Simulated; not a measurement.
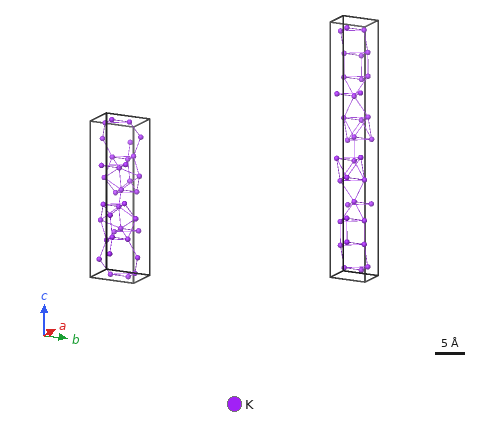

Two geometries of a crystal of K (built on the alpha-boron_166 type), drawn at one scale. One is the start of a relaxation, the other its converged end. Style: ball-and-stick. Shown: the conventional cell (3 times the calculation's cell), from a free direction. Lengths and directions refer to the drawn axes.

Method: DFT PBEsol, scalar-relativistic, plane waves, PAW. Settings: plane-wave cutoff 420 eV; k-point mesh 6 × 6 × 6; occupations gaussian; smearing width 0.1 eV; no spin polarisation; cell and atoms relaxed; force threshold 0.01 eV/Å; at most 80 steps.

Which one is relaxed?

Answer. The right one is the relaxed one. Case: alpha-boron type (R-3m, No. 166). The largest moves relative to the cell, 0.91 Å, are those of K atoms. Cell: a = b 10.980 → 8.819 Å (−19.7 %), c 28.087 → 45.879 Å (+63.3 %). Volume +5.4 %. Some distances before and after: K–K 4.019 → 7.332 Å, K–K 7.064 → 4.375 Å, K–K 6.484 → 4.481 Å, K–K 3.731 → 4.279 Å. Near contacts open: K–K (4.02 → 7.33 Å). Among the angles between lasting bonds that change: K–K–K 60.1° → 109.7°, K–K–K 108.9° → 60.1°, K–K–K 107.0° → 59.8°. The space group stays R-3m (No. 166). After 23 accepted moves (27 points after the start) the energy has fallen by 158 meV per atom. The largest force component goes from 0.36 to 0.0043 eV/Å. Pressure: 0.76 GPa at the start and 0.00 GPa at the end. The line search rejected the trial step at point 10 of the run, counted from 0. At 3 points the geometry stayed and the basis and grid were re-selected for the new cell (energy shift of 5.3 meV per atom at most each time).

The PBEsol cell relaxation behind this (12 atoms in its input) took 16 min on 4 threads (processor not recorded). The program was a development build.
